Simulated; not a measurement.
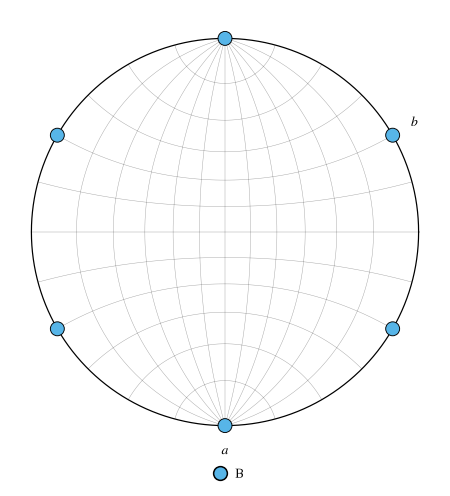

For B, coordinates from a relaxation with DFT PBE, scalar-relativistic, plane waves, PAW; the starting structure was generated, so it need not be a known form of this composition: directions from one boron atom at (0, 0, 0) to its bonded neighbours, in stereographic projection down c (filled: above the plane of the page or in it, open: below). The drawing is computed from the coordinates (standard cell, symmetry found to 0.002 Å).

Neighbours are counted up to 1.95 Å for B.

```
B
1.0
     1.71257    0.00000    0.00000
    -0.85628    1.48313    0.00000
     0.00000    0.00000   41.53493
B
9
Direct
  0.00000 0.00000 0.00000
  0.33333 0.66667 0.88889
  0.00000 0.00000 0.77777
  0.66667 0.33333 0.33333
  0.00000 0.00000 0.22223
  0.66667 0.33333 0.11111
  0.33333 0.66667 0.66667
  0.66667 0.33333 0.55556
  0.33333 0.66667 0.44444
```

Q: How many neighbours are there, and at what angles?

A: 6: 6 B at 1.71 Å. Angles between bonds: 60° (6×), 120° (6×), 180° (3×).

Q: What is the site's symmetry in the crystal?

A: Point group -3m (D3d), order 12: one threefold axis, three twofold axes, three mirror planes, an inversion centre. In R-3m (No. 166, hexagonal axes) this is Wyckoff position 3a.

The PBE cell relaxation behind this (3 atoms in its input) needed 11 min on one thread (processor not recorded). The program was a development build.
